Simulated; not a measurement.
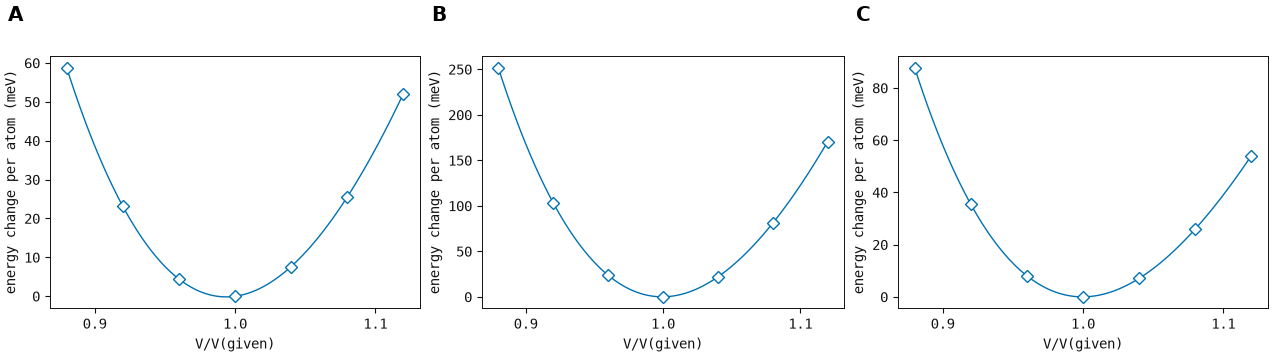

Each panel shows the energy change per atom against V/V(given) for one of these solids: Cu, Im-3m (No. 229), 12.4 Å³/atom; W, P6_3/mmc (No. 194), 16.7 Å³/atom; Y, P6_3/mmc (No. 194), 34.0 Å³/atom.

Method: plane-wave DFT, scalar-relativistic PAW made under PBE with cores redone for the functional, no dispersion; the given relaxed cell is scaled uniformly, energy at zero smearing counts from the unscaled cell, pressure at the given Fermi-Dirac smearing is positive in compression. Level: RPBE, no spin polarisation.

Question: Match the panels to the solids.

Answer: A is Y (energy change per atom from 0.00 meV to 58.81 meV, V0 33.77 Å³/atom, B0 36.3 GPa); B is W (energy change per atom from 0 meV to 252 meV, V0 16.7 Å³/atom, B0 273 GPa); C is Cu (energy change per atom from 0.00 meV to 87.81 meV, V0 12.44 Å³/atom, B0 121 GPa).

Cost: 21 timed runs behind this (RPBE equation of state) needed 1.1 to 4.9 s of wall time each (median 2.8 s), on 2 threads of Arm Neoverse V1 or Arm Neoverse V2 (where recorded). Some hosts were shared, and the program was a development build.
